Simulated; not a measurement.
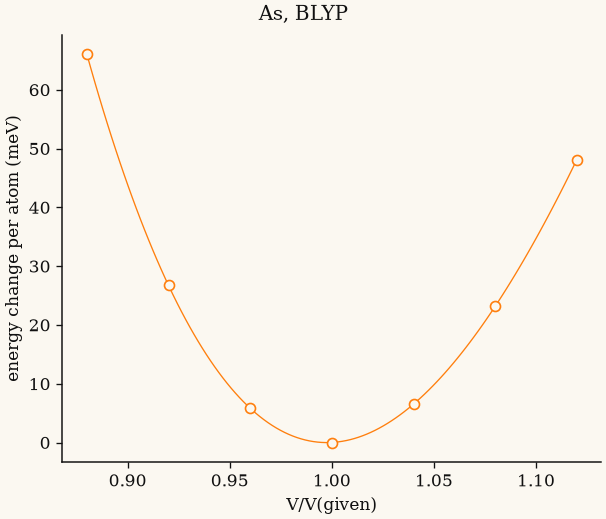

Plotted: energy change per atom against V/V(given) for As, space group Fd-3m (No. 227).

Cell as given: a = 4.429 Å, b = 4.429 Å, c = 4.429 Å, α = 60.00°, β = 60.00°, γ = 60.00°; 2 atoms.

How it was computed, with an electronic-structure code: plane-wave DFT, scalar-relativistic PAW made under PBE with cores redone for the functional, no dispersion; the given relaxed cell is scaled uniformly, energy at zero smearing counts from the unscaled cell, pressure at the given Fermi-Dirac smearing is positive in compression. Level: BLYP, no spin polarisation.

- wave cutoff: 420 eV
- smearing width: 0.1 eV
- k mesh: 10×10×10

V(given) is 30.72 Å³/atom.

This calculation gives: equilibrium volume 30.65 Å³/atom and bulk modulus 40.5 GPa.

Now the level changes from BLYP to revPBE, each curve being scaled from that level's own relaxed cell. How do these quantities change?

The equilibrium volume falls from 30.65 to 29.21 Å³/atom (−4.7 %) and the bulk modulus rises from 40.5 to 43.4 GPa (+7.2 %).

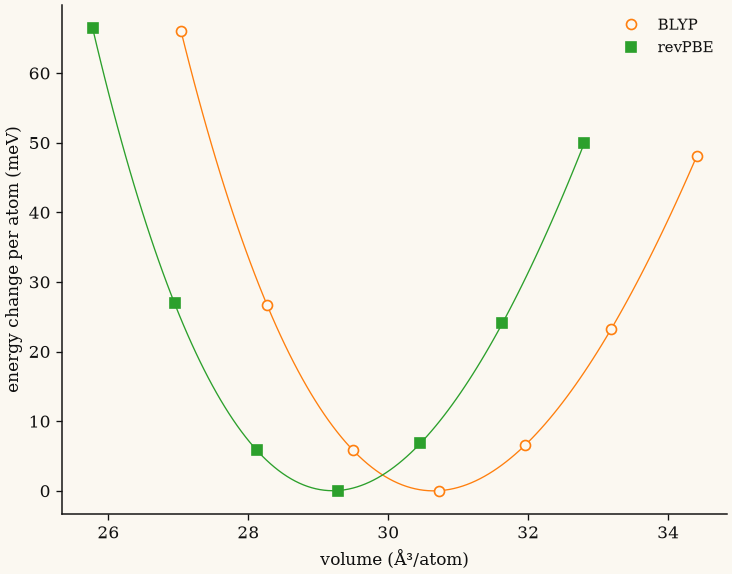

The two results together.

V0 and the bulk modulus come from third-order Birch–Murnaghan fits.

Wall time of the runs with 2 atoms in the input: revPBE equation of state (7 runs), 1.2 to 1.8 s each on 2 threads of Arm Neoverse V1; BLYP equation of state (7 runs), 1.9 to 3.3 s each on 2 threads of Arm Neoverse N1. The times give a sense of scale, and aren't a controlled comparison. The hosts were shared, and the program was a development build.
